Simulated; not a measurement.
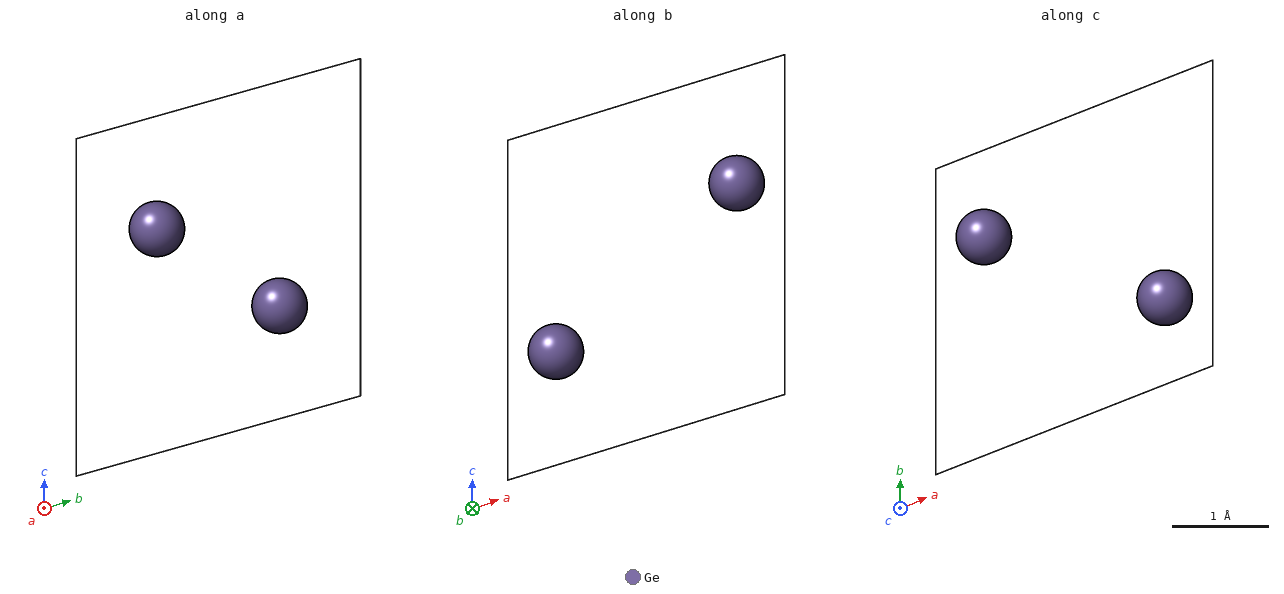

Crystal structure, ball-and-stick style, seen along the a axis, along the b axis and along the c axis. Lines trace the edges of the conventional unit cell.

Lattice parameters: a = 3.4877 Å, b = 3.5531 Å, c = 3.9503 Å, α = 64.711°, β = 63.829°, γ = 60.961°.

**Write down what is shown as a CIF with its space group and independent sites, with free fractional coordinates to two decimals.**

```cif
data_structure
_symmetry_space_group_name_H-M 'P -1'
_symmetry_Int_Tables_number 2
_cell_length_a 3.4877
_cell_length_b 3.5531
_cell_length_c 3.9503
_cell_angle_alpha 64.711
_cell_angle_beta 63.829
_cell_angle_gamma 60.961
_cell_volume 36.97
loop_
_atom_site_label
_atom_site_type_symbol
_atom_site_symmetry_multiplicity
_atom_site_Wyckoff_symbol
_atom_site_fract_x
_atom_site_fract_y
_atom_site_fract_z
_atom_site_occupancy
Ge1 Ge 2 i 0.83 0.28 0.67 1
```

Origin: a generated cell, made by substituting some atoms of a known structure; unrelaxed. A calculation with the program used it as input.

At this level of theory the cell isn't at rest (compressed, at 21 GPa and force components up to 4.4 eV/Å), so its distances can differ from those at equilibrium, the more so the softer the solid.

Cost: the run behind this (2 atoms in its input) took 27 s of wall time on 2 threads of Arm Neoverse N1, with a peak memory of 0.34 GiB. Launch command: `dft run input.yaml --threads 2 --pin off --max-ram 2560MiB --backend cpu --events-out ev --progress --plain --runs-dir out`. The host was shared with other jobs. The program was a development build.
